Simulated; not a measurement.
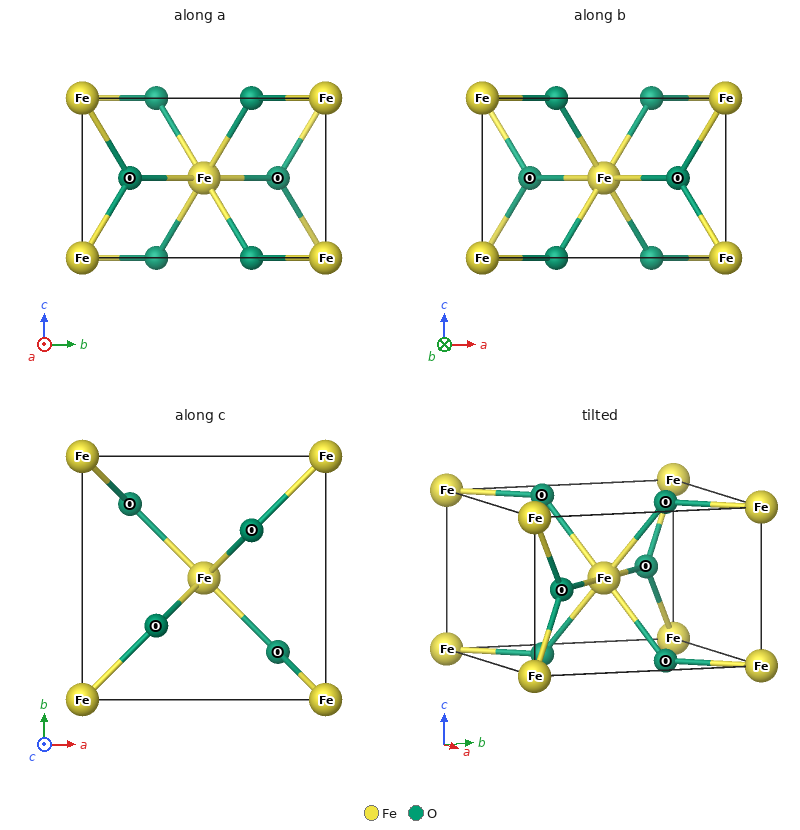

View along the a axis, along the b axis, along the c axis and slightly off an axis, drawn as a ball-and-stick model. One conventional unit cell is framed, with atoms on its boundary repeated.

Lattice parameters: a = 4.602 Å, b = 4.602 Å, c = 3.025 Å, α = 90.00°, β = 90.00°, γ = 90.00°. Put a along x and b in the xy plane.

Set out the cell and atoms as a POSCAR file, with free fractional coordinates to two decimals.

Answer.
```
Fe O
1.0
     4.602    0.000    0.000
     0.000    4.602    0.000
     0.000    0.000    3.025
Fe O
2 4
Direct
  0.00 0.00 0.00
  0.50 0.50 0.50
  0.30 0.30 0.00
  0.70 0.70 0.00
  0.80 0.20 0.50
  0.20 0.80 0.50
```

What is drawn is a generated cell, made by putting these elements into a known structure type (the compound may or may not exist in this form); it hasn't been relaxed. A calculation with the program used it as input.

At this level of theory the cell isn't at rest (stretched, at -9 GPa), so its distances can differ from those at equilibrium, the more so the softer the solid.

Timing: the run behind this (6 atoms in its input) needed 55 s of wall time on one thread (processor not recorded). The program was a development build.
